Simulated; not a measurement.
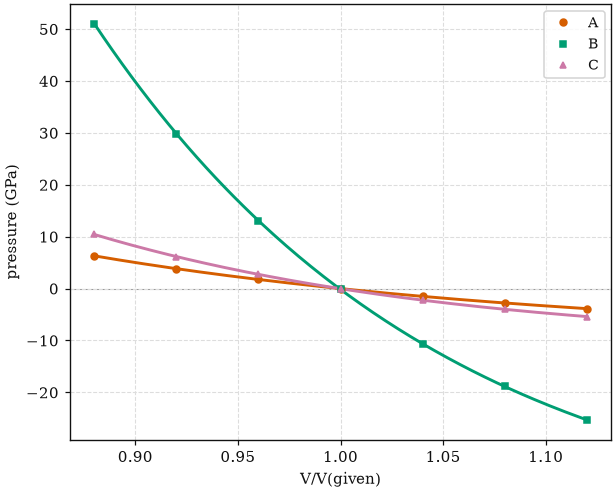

The picture above shows the pressure against V/V(given), with one curve for each element, for Lu, Ru and Se (all in space group P6_3/mmc (No. 194)). The labels are replaced by letters.

Calculation: plane-wave DFT, scalar-relativistic PAW made under PBE with cores redone for the functional, no dispersion; the given relaxed cell is scaled uniformly, energy at zero smearing counts from the unscaled cell, pressure at the given Fermi-Dirac smearing is positive in compression. Level: revPBE, no spin polarisation.

- wave cutoff: 420 eV
- smearing width: 0.1 eV

Which letter stands for which compound?

Answer. A: Lu; B: Ru; C: Se.

Cost: 21 timed runs behind this (revPBE equation of state) took 3.2 to 25 s of wall time each (median 4.6 s), on 2 threads of Intel Xeon Platinum 8259CL (Skylake/Cascade Lake) or Intel Xeon Platinum 8375C (Ice Lake). Shared hosts; development build.
